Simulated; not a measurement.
## Geometry relaxation, with input and output: Si

- system: Si (Im-3m, 1 atom in the cell)
- method: DFT, BLYP, plane waves (420 eV) with PAW, scalar-relativistic, no spin polarisation

The structure was built on a prototype by a generator; it need not be a known phase. Figures and captions count atoms from 1; the log counts them from 0 in places.

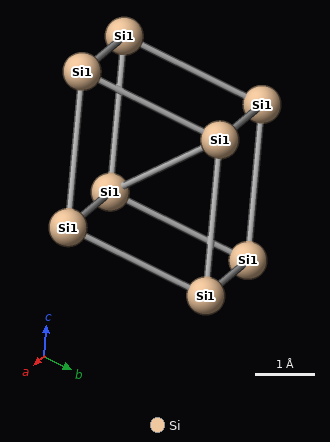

Fig. 1: The structure as given in the input (ball-and-stick view of the cell of the calculation, seen slightly off an axis; atoms are numbered from 1 in the order of the input). Near neighbours in the crystal (not all of them lie inside the picture): Si has 8 Si at 2.69 Å.

Summary

```csv
quantity,value
outcome,converged
space group (tolerance 0.01 Å),Im-3m (229)
electrons treated,4
free energy,−638.5431 eV
Fermi energy,9.372 eV
pressure,0.00 GPa
final volume,16.44 Å³
largest force (length of the vector) at the end,under 0.001 eV/Å
final cell,"a = 2.775 Å, b = 2.775 Å, c = 2.775 Å, α = 109.47°, β = 109.47°, γ = 109.47°"
hardware,"2 threads of AMD EPYC (Zen 3), 192 GiB of memory available, shared host"
wall time,2.8 s (CPU time 4.7 s)
peak memory,0.32 GiB
```

Input file
```yaml
crystal:
  lattice:
    - [-1.5541499093, 1.5541499093, 1.5541499093]
    - [1.5541499093, -1.5541499093, 1.5541499093]
    - [1.5541499093, 1.5541499093, -1.5541499093]
  atoms:
    - { symbol: Si, position: [0.0, 0.0, 0.0] }
hamiltonian:
  xc: blyp
  pseudopotentials:
    kind: paw
    paw:
      Si: "pseudopotentials/Si.paw"
basis:
  ecutwfc: 420
  fft_grid_basis: typed
kpoints:
  mp_grid: { grid: [14, 14, 14], shift: [0, 0, 0] }
magnetization:
  spin_polarized: false
scf:
  occupations: { method: fermi_dirac, width: 0.1 }
relax:
  max_steps: 60
  f_tol: 0.01
  cell: {}
```

The program's output
```
Engine: dft, x86_64-unknown-linux-gnu
Pseudopotentials: kind: paw
Pseudopotential: Si, paw, valence charge 4, recommended cutoff 420 eV (normal), [file]
Functional definition: BLYP
  parameter beta = 0.0042
  parameter a = 0.04918
  parameter b = 0.132
  parameter c = 0.2533
  parameter d = 0.349
  exchange = b88_x(beta = beta)
  correlation = lyp_c(a = a, b = b, c = c, d = d)
Crystal: 1 atoms, lattice volume = 15.015 Å³
Basis set: ecut = 420 eV, 321 PW (Γ), exchange–correlation on 36×36×36 points (8 copies of the dense FFT grid, shifted against one another)
Bands: 6, of which v1, the nominal top of the filled ones, is band 2 counted from 1 (1 counted from 0)
Symmetry: 48 space group operations
Space group: Im-3m (ITA 229), of the structure as read, at distance tolerance 2.5e-5 Å
k-points: 104 of 2744
Non-local potential: Si, projectors of the file, l = 0: 2, l = 1: 2, l = 2: 2
PAW form: soft (Blöchl's): semilocal exchange-correlation on the pseudo side does not see the compensation charge
PAW frozen core: Si, regenerated for the run's functional, and the local potential with it (the file was generated under x = pbe(κ = 0.804, μ = 0.2195149727645171), c = pbe(β = 0.06672455060314922))
PAW one-centre angular grid: Si, 110 points (default); XC on 64 Gauss nodes
Initial density: superposition of atomic densities (neutral atoms: chi_scale 0, normalization atom), corrected by the library's trained network
Initial wavefunctions: pseudopotential atomic-orbital guess
Functional: x = b88, c = lyp
SCF iter   1: F=—  HF=-638.520438 eV  |F-HF|=—  |Δ(HF+E_count)|=         —  Δρ=8.36e-3  dr2=1.09e-2  ethr=1.77e-3  ⟨swp⟩=5.2  Hψ=5957  notcnv=0
preconditioner: auto → none  [metal: Δε(μ)=0.166 eV  Ē_g=13.377 eV  σ=0.100 eV  W_gap=0.36  n_scr=0 (ndim 8)  ℏωp=19.2 eV  f_vac=0.000  D(μ)=0.43/eV (n_scr^D=0)]
SCF iter   2: F=—  HF=-638.517566 eV  |F-HF|=—  |Δ(HF+E_count)|=   2.87e-3  Δρ=3.54e-3  dr2=1.89e-3  ethr=2.72e-4  ⟨swp⟩=1.0  Hψ=1458  notcnv=0
SCF iter   3: F=—  HF=-638.517099 eV  |F-HF|=—  |Δ(HF+E_count)|=   4.68e-4  Δρ=2.41e-4  dr2=5.26e-6  ethr=4.73e-5  ⟨swp⟩=2.0  Hψ=819  notcnv=0
SCF iter   4: F=—  HF=-638.517105 eV  |F-HF|=—  |Δ(HF+E_count)|=   6.37e-6  Δρ=3.77e-5  dr2=2.10e-7  ethr=1.32e-7  ⟨swp⟩=2.2  Hψ=826  notcnv=0
iter 5 did not close the SCF: its close was put off for the readings that it lacked (scf_convergence_deferred on its scf_iter line)
SCF iter   5: F=-638.517105 eV  HF=-638.517105 eV  |F-HF|=4.25e-10  |Δ(HF+E_count)|=   7.91e-8  Δρ=3.02e-6  dr2=1.24e-9  ethr=5.25e-9  ⟨swp⟩=2.0  Hψ=815  notcnv=0
SCF iter   6: F=-638.517105 eV  HF=-638.517105 eV  |F-HF|=3.41e-13  |Δ(HF+E_count)|=  3.71e-10  Δρ=6.06e-8  dr2=4.34e-13  ethr=3.10e-11  ⟨swp⟩=1.0  Hψ=1750  notcnv=0
SCF 1 converged in 6 iterations: F = -638.517105 eV  dr2 = 4.34e-13
  greatest PAW one-centre occupation: 0.694 electrons in one spin orbital (limit 2), on the Si atom at site 0 (counted from 0), in its partial waves of l = 0
relax step   1: F+E_penalty+E_count = -638.51710502 eV  Δ(F+E_penalty+E_count) = +0.000e0 eV  max|allowed force component| = 0.000e0 eV/Å  Δτ_max = 0.0000 Å  P = +6.377 GPa  Ω = 15.015 Å³  (6 SCF iters, dr2 threshold 1.00e-7 eV, accepted)
Crystal: 1 atoms, lattice volume = 15.932 Å³
Initial density: handed on by an earlier stage of this run
Initial wavefunctions: those handed on with the density
iter 1 solved again at ethr=6.27e-6 eV; its pass at ethr=3.10e-3 eV (dr2=2.51e-4 eV) is discarded
SCF iter   1: F=—  HF=-638.539793 eV  |F-HF|=—  |Δ(HF+E_count)|=         —  Δρ=1.41e-3  dr2=2.58e-4  ethr=6.27e-6  ⟨swp⟩=1.4  Hψ=6472  notcnv=0
preconditioner: auto → none  [metal: Δε(μ)=0.032 eV  Ē_g=12.889 eV  σ=0.100 eV  W_gap=0.08  n_scr=0 (ndim 8)  ℏωp=18.6 eV  f_vac=0.000  D(μ)=0.49/eV (n_scr^D=0)]
SCF iter   2: F=—  HF=-638.539764 eV  |F-HF|=—  |Δ(HF+E_count)|=   2.86e-5  Δρ=6.95e-4  dr2=5.69e-5  ethr=6.27e-6  ⟨swp⟩=1.0  Hψ=629  notcnv=0
SCF iter   3: F=—  HF=-638.539770 eV  |F-HF|=—  |Δ(HF+E_count)|=   5.53e-6  Δρ=6.03e-5  dr2=3.10e-7  ethr=1.42e-6  ⟨swp⟩=2.1  Hψ=829  notcnv=0
SCF iter   4: F=-638.539770 eV  HF=-638.539770 eV  |F-HF|=1.12e-9  |Δ(HF+E_count)|=   4.75e-7  Δρ=4.61e-6  dr2=2.44e-9  ethr=2.50e-9  ⟨swp⟩=4.0  Hψ=1583  notcnv=0
SCF 2 converged in 4 iterations: F = -638.539770 eV  dr2 = 2.44e-9
  greatest PAW one-centre occupation: 0.699 electrons in one spin orbital (limit 2), on the Si atom at site 0 (counted from 0), in its partial waves of l = 0
relax step   2: F+E_penalty+E_count = -638.53977016 eV  Δ(F+E_penalty+E_count) = -2.267e-2 eV  max|allowed force component| = 0.000e0 eV/Å  Δτ_max = 0.0000 Å  P = +1.883 GPa  Ω = 15.932 Å³  energy of the carried Pulay correction = -2.092e-4 eV  (4 SCF iters, dr2 threshold 1.00e-7 eV, accepted)
Crystal: 1 atoms, lattice volume = 16.350 Å³
iter 1 solved again at ethr=1.10e-6 eV; its pass at ethr=3.10e-3 eV (dr2=4.40e-5 eV) is discarded
SCF iter   1: F=—  HF=-638.542457 eV  |F-HF|=—  |Δ(HF+E_count)|=         —  Δρ=5.89e-4  dr2=4.55e-5  ethr=1.10e-6  ⟨swp⟩=2.3  Hψ=6440  notcnv=0
preconditioner: auto → none  [metal: Δε(μ)=0.048 eV  Ē_g=12.690 eV  σ=0.100 eV  W_gap=0.12  n_scr=0 (ndim 8)  ℏωp=18.4 eV  f_vac=0.000  D(μ)=0.51/eV (n_scr^D=0)]
SCF iter   2: F=—  HF=-638.542452 eV  |F-HF|=—  |Δ(HF+E_count)|=   5.55e-6  Δρ=2.92e-4  dr2=1.01e-5  ethr=1.10e-6  ⟨swp⟩=1.1  Hψ=633  notcnv=0
SCF iter   3: F=-638.542454 eV  HF=-638.542454 eV  |F-HF|=7.40e-8  |Δ(HF+E_count)|=   2.28e-6  Δρ=2.54e-5  dr2=5.68e-8  ethr=2.50e-9  ⟨swp⟩=3.0  Hψ=2198  notcnv=0
SCF 3 converged in 3 iterations: F = -638.542454 eV  dr2 = 5.68e-8
  greatest PAW one-centre occupation: 0.701 electrons in one spin orbital (limit 2), on the Si atom at site 0 (counted from 0), in its partial waves of l = 0
relax step   3: F+E_penalty+E_count = -638.54245407 eV  Δ(F+E_penalty+E_count) = -2.684e-3 eV  max|allowed force component| = 0.000e0 eV/Å  Δτ_max = 0.0000 Å  P = +0.277 GPa  Ω = 16.350 Å³  energy of the carried Pulay correction = -3.005e-4 eV  (3 SCF iters, dr2 threshold 1.00e-7 eV, accepted)
Crystal: 1 atoms, lattice volume = 16.427 Å³
iter 1 solved again at ethr=4.22e-8 eV; its pass at ethr=3.10e-3 eV (dr2=1.69e-6 eV) is discarded
SCF iter   1: F=—  HF=-638.542508 eV  |F-HF|=—  |Δ(HF+E_count)|=         —  Δρ=1.21e-4  dr2=1.73e-6  ethr=4.22e-8  ⟨swp⟩=2.2  Hψ=6163  notcnv=0
preconditioner: auto → none  [metal: Δε(μ)=0.043 eV  Ē_g=12.655 eV  σ=0.100 eV  W_gap=0.11  n_scr=0 (ndim 8)  ℏωp=18.3 eV  f_vac=0.000  D(μ)=0.51/eV (n_scr^D=0)]
SCF iter   2: F=—  HF=-638.542504 eV  |F-HF|=—  |Δ(HF+E_count)|=   3.42e-6  Δρ=6.29e-5  dr2=4.25e-7  ethr=4.22e-8  ⟨swp⟩=1.4  Hψ=675  notcnv=0
SCF iter   3: F=-638.542504 eV  HF=-638.542504 eV  |F-HF|=2.84e-9  |Δ(HF+E_count)|=   2.45e-7  Δρ=4.89e-6  dr2=2.17e-9  ethr=2.50e-9  ⟨swp⟩=2.4  Hψ=2040  notcnv=0
SCF 4 converged in 3 iterations: F = -638.542504 eV  dr2 = 2.17e-9
  greatest PAW one-centre occupation: 0.702 electrons in one spin orbital (limit 2), on the Si atom at site 0 (counted from 0), in its partial waves of l = 0
relax step   4: F+E_penalty+E_count = -638.54250435 eV  Δ(F+E_penalty+E_count) = -5.029e-5 eV  max|allowed force component| = 0.000e0 eV/Å  Δτ_max = 0.0000 Å  P = +0.003 GPa  Ω = 16.427 Å³  energy of the carried Pulay correction = -3.170e-4 eV  (3 SCF iters, dr2 threshold 1.00e-7 eV, accepted)
Basis set: ecut = 420 eV, 321 PW (Γ), exchange–correlation on 40×40×40 points (8 copies of the dense FFT grid, shifted against one another)
Initial wavefunctions: pseudopotential atomic-orbital guess (no wavefunctions were taken with the density)
iter 1 solved again at ethr=1.30e-7 eV; its pass at ethr=3.10e-3 eV (dr2=5.18e-6 eV) is discarded
SCF iter   1: F=—  HF=-638.543051 eV  |F-HF|=—  |Δ(HF+E_count)|=         —  Δρ=8.00e-5  dr2=8.81e-8  ethr=1.30e-7  ⟨swp⟩=2.7  Hψ=7740  notcnv=0
SCF iter   2: F=—  HF=-638.543055 eV  |F-HF|=—  |Δ(HF+E_count)|=   3.93e-6  Δρ=4.13e-5  dr2=2.37e-8  ethr=2.20e-9  ⟨swp⟩=2.0  Hψ=839  notcnv=0
SCF iter   3: F=—  HF=-638.543056 eV  |F-HF|=—  |Δ(HF+E_count)|=   9.59e-7  Δρ=1.11e-6  dr2=3.71e-11  ethr=5.92e-10  ⟨swp⟩=2.0  Hψ=857  notcnv=0
SCF iter   4: F=-638.543056 eV  HF=-638.543056 eV  |F-HF|=1.36e-12  |Δ(HF+E_count)|=  3.76e-10  Δρ=7.10e-8  dr2=2.34e-13  ethr=1.00e-12  ⟨swp⟩=5.0  Hψ=1819  notcnv=0
SCF 5 converged in 4 iterations: F = -638.543056 eV  dr2 = 2.34e-13
relax step   5: F+E_penalty+E_count = -638.54305631 eV  Δ(F+E_penalty+E_count) = -5.520e-4 eV  max|allowed force component| = 0.000e0 eV/Å  Δτ_max = 0.0000 Å  P = +0.055 GPa  Ω = 16.427 Å³  stress off target by 5.49e-2 GPa  SCF on the basis re-selected at this cell (its energy is not comparable with the rows above)  (4 SCF iters)
basis re-selected at this cell: Δ(F+E_penalty+E_count) = -5.520e-4 eV, ΔP = +0.052 GPa vs the last step (what re-selecting the basis moved, of the pressure what is left beyond the Pulay correction that the steps carried, after the strain that the cell walked since its last selection, with what the two solves' SCF thresholds leave and, on support functions, any second-order correction that the steps lacked; it is no measure of the basis error at this ecutwfc). The dense FFT grid was sized anew with the basis: this SCF ran on 20×20×20 points, the steps before it on 18×18×18, so part of this shift can come from that change (see relax.cell in the input reference). This SCF's stress stands 5.49e-2 GPa from its target on what of the cell is left free (relax.cell.stress_tol is 5.00e-2 GPa) and its largest allowed force component is 0.00e0 eV/Å (relax.f_tol is 1.00e-2 eV/Å): not within both, so this SCF does not close the relaxation
Crystal: 1 atoms, lattice volume = 16.442 Å³
iter 1 solved again at ethr=1.32e-9 eV; its pass at ethr=3.10e-3 eV (dr2=5.28e-8 eV) is discarded
SCF iter   1: F=—  HF=-638.543055 eV  |F-HF|=—  |Δ(HF+E_count)|=         —  Δρ=2.04e-5  dr2=5.44e-8  ethr=1.32e-9  ⟨swp⟩=2.4  Hψ=6192  notcnv=0
preconditioner: auto → none  [metal: Δε(μ)=0.042 eV  Ē_g=12.647 eV  σ=0.100 eV  W_gap=0.10  n_scr=0 (ndim 8)  ℏωp=18.3 eV  f_vac=0.000  D(μ)=0.51/eV (n_scr^D=0)]
SCF iter   2: F=—  HF=-638.543055 eV  |F-HF|=—  |Δ(HF+E_count)|=   2.57e-7  Δρ=1.02e-5  dr2=1.22e-8  ethr=1.32e-9  ⟨swp⟩=1.1  Hψ=636  notcnv=0
SCF iter   3: F=-638.543055 eV  HF=-638.543055 eV  |F-HF|=8.75e-11  |Δ(HF+E_count)|=   3.07e-9  Δρ=8.66e-7  dr2=6.71e-11  ethr=1.88e-10  ⟨swp⟩=4.0  Hψ=1574  notcnv=0
SCF 6 converged in 3 iterations: F = -638.543055 eV  dr2 = 6.71e-11
relax step   6: F+E_penalty+E_count = -638.54305539 eV  Δ(F+E_penalty+E_count) = +9.232e-7 eV  max|allowed force component| = 0.000e0 eV/Å  Δτ_max = 0.0000 Å  P = +0.001 GPa  Ω = 16.442 Å³  energy of the carried Pulay correction = -3.615e-6 eV  (3 SCF iters, dr2 threshold 7.54e-9 eV, accepted)
iter 1 solved again at ethr=1.24e-7 eV; its pass at ethr=3.10e-3 eV (dr2=4.95e-6 eV) is discarded
SCF iter   1: F=—  HF=-638.543056 eV  |F-HF|=—  |Δ(HF+E_count)|=         —  Δρ=9.11e-7  dr2=7.37e-11  ethr=1.24e-7  ⟨swp⟩=2.7  Hψ=7734  notcnv=0
eigensolver tolerance schedule: the retry pair's looser diagonalisation over-reported the residual by 67141.59 of it (diagonalisation noise at an unbounded share of the residual, at the tolerance the schedule requests for it); recorded, not acted on — ethr = c·dr2/N_el stays at c = 1.0e-1
SCF iter   2: F=—  HF=-638.543055 eV  |F-HF|=—  |Δ(HF+E_count)|=   4.70e-7  Δρ=4.74e-7  dr2=2.01e-11  ethr=1.84e-12  ⟨swp⟩=2.7  Hψ=943  notcnv=0
SCF iter   3: F=-638.543055 eV  HF=-638.543055 eV  |F-HF|=4.55e-13  |Δ(HF+E_count)|=  2.79e-11  Δρ=6.24e-8  dr2=3.27e-13  ethr=1.00e-12  ⟨swp⟩=5.0  Hψ=1803  notcnv=0
SCF 7 converged in 3 iterations: F = -638.543055 eV  dr2 = 3.27e-13
relax step   7: F+E_penalty+E_count = -638.54305539 eV  Δ(F+E_penalty+E_count) = -1.637e-11 eV  max|allowed force component| = 0.000e0 eV/Å  Δτ_max = 0.0000 Å  P = +0.001 GPa  Ω = 16.442 Å³  stress off target by 8.75e-4 GPa  SCF on the basis re-selected at this cell (its energy is not comparable with the rows above)  (3 SCF iters)
```

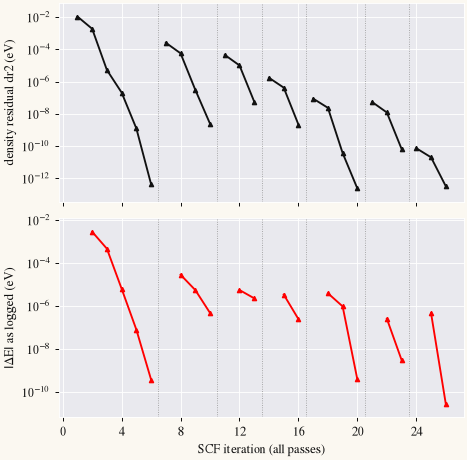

Fig. 2: Convergence of the self-consistent field: density residual dr2 and size of the energy change against the SCF iteration. The dotted lines part the SCF passes of the relaxation: geometry steps, rejected trials and re-solves on a re-selected basis. The 7 passes take 3 to 6 iterations each, 26 in all.

```
basis re-selected at this cell: Δ(F+E_penalty+E_count) = -1.637e-11 eV, ΔP = -0.000 GPa vs the last step (what re-selecting the basis moved, of the pressure what is left beyond the Pulay correction that the steps carried, after the strain that the cell walked since its last selection, with what the two solves' SCF thresholds leave and, on support functions, any second-order correction that the steps lacked; it is no measure of the basis error at this ecutwfc). This SCF's stress stands 8.75e-4 GPa from its target on what of the cell is left free (relax.cell.stress_tol is 5.00e-2 GPa) and its largest allowed force component is 0.00e0 eV/Å (relax.f_tol is 1.00e-2 eV/Å): within both
SCF converged after 3 iterations
Free energy (F): -638.543055 eV
Harris-Foulkes:  -638.543055 eV  (|F-HF|=4.55e-13)
Internal energy: -638.526540 eV  (E = F + TS)
E sigma→0 (E₀):  -638.534797 eV
Entropy (-TS):   -0.016516 eV (-16.516 meV/atom)
Fermi energy:    9.372132 eV
--- Per-component energies (eV) ---
  E_band       = 16.900311
  E_kinetic    = 39.175437
  E_local      = -3.780126  (includes V_loc(G=0)·N_el)
  E_nonlocal   = 26.834597
  E_hartree    = 0.809903
  E_xc         = -53.864041
  E_vxc        = -44.854973  (∫ρ·V_xc dr)
  E_paw        = -516.861973  (= ΣΔE_a)
  E_vpaw       = -2.094437  (= ΣTr[D̂ρ^β])
  E_aug_tail   = 0.000007  (compensation charges beyond the density's cutoff)
  E_ewald      = -130.854790
  E_core_change = 0.014448  (= ΣΔE_core)
  E_smearing   = -0.016516  (= −TS)
  E_closure    = -0.000000  (closes the sum)
  Σ components = -638.543055   (vs F -638.543055, Δ=0.00e0)
--- Forces (eV/Å), atoms counted from 1 ---
  atom   1  Si    -0.00000000     0.00000000     0.00000000
  max |Σ_I F_I| component: 1.21e-32 eV/Å
--- Stress (GPa, compression-positive) ---
        0.000875       0.000000      -0.000000
        0.000000       0.000875       0.000000
        0.000000      -0.000000       0.000875
  P = ⅓ Tr σ = 0.0009 GPa (0.009 kbar)
--- Relaxed structure (5 steps of the walk, 5 accepted, 2 SCFs on fresh bases) ---
  F+E_penalty+E_count = -638.54305539 eV   max|allowed force component| = 0.000e0 eV/Å   (the final SCF, on the basis selected at the relaxed cell)
  cell:  # Å, volume = 16.4421 Å³
    - [-1.6018877561053666, 1.6018877561053666, 1.6018877561053666]
    - [1.6018877561053666, -1.6018877561053666, 1.6018877561053666]
    - [1.6018877561053666, 1.6018877561053666, -1.6018877561053666]
  atoms:
    - { symbol: Si, position: [0.0, 0.0, 0.0] }
```

Trajectory as extended XYZ (Å, eV, eV/Å), 7 frames, from step=1 to step=7
```
1
Lattice="-1.5541 1.5541 1.5541 1.5541 -1.5541 1.5541 1.5541 1.5541 -1.5541" Properties=species:S:1:pos:R:3:forces:R:3 step=1 energy=-638.51711 pressure_GPa=6.38
Si    0.0000    0.0000    0.0000    0.0000   0.0000   0.0000
1
Lattice="-1.5851 1.5851 1.5851 1.5851 -1.5851 1.5851 1.5851 1.5851 -1.5851" Properties=species:S:1:pos:R:3:forces:R:3 step=2 energy=-638.53977 pressure_GPa=1.88
Si    0.0000    0.0000    0.0000    0.0000   0.0000   0.0000
1
Lattice="-1.5989 1.5989 1.5989 1.5989 -1.5989 1.5989 1.5989 1.5989 -1.5989" Properties=species:S:1:pos:R:3:forces:R:3 step=3 energy=-638.54245 pressure_GPa=0.28
Si    0.0000    0.0000    0.0000    0.0000   0.0000   0.0000
1
Lattice="-1.6014 1.6014 1.6014 1.6014 -1.6014 1.6014 1.6014 1.6014 -1.6014" Properties=species:S:1:pos:R:3:forces:R:3 step=4 energy=-638.54250 pressure_GPa=0.00
Si    0.0000    0.0000    0.0000    0.0000   0.0000   0.0000
1
Lattice="-1.6014 1.6014 1.6014 1.6014 -1.6014 1.6014 1.6014 1.6014 -1.6014" Properties=species:S:1:pos:R:3:forces:R:3 step=5 energy=-638.54306 pressure_GPa=0.05
Si    0.0000    0.0000    0.0000    0.0000   0.0000   0.0000
1
Lattice="-1.6019 1.6019 1.6019 1.6019 -1.6019 1.6019 1.6019 1.6019 -1.6019" Properties=species:S:1:pos:R:3:forces:R:3 step=6 energy=-638.54305 pressure_GPa=0.00
Si    0.0000    0.0000    0.0000    0.0000   0.0000   0.0000
1
Lattice="-1.6019 1.6019 1.6019 1.6019 -1.6019 1.6019 1.6019 1.6019 -1.6019" Properties=species:S:1:pos:R:3:forces:R:3 step=7 energy=-638.54305 pressure_GPa=0.00
Si    0.0000    0.0000    0.0000    0.0000   0.0000   0.0000
```
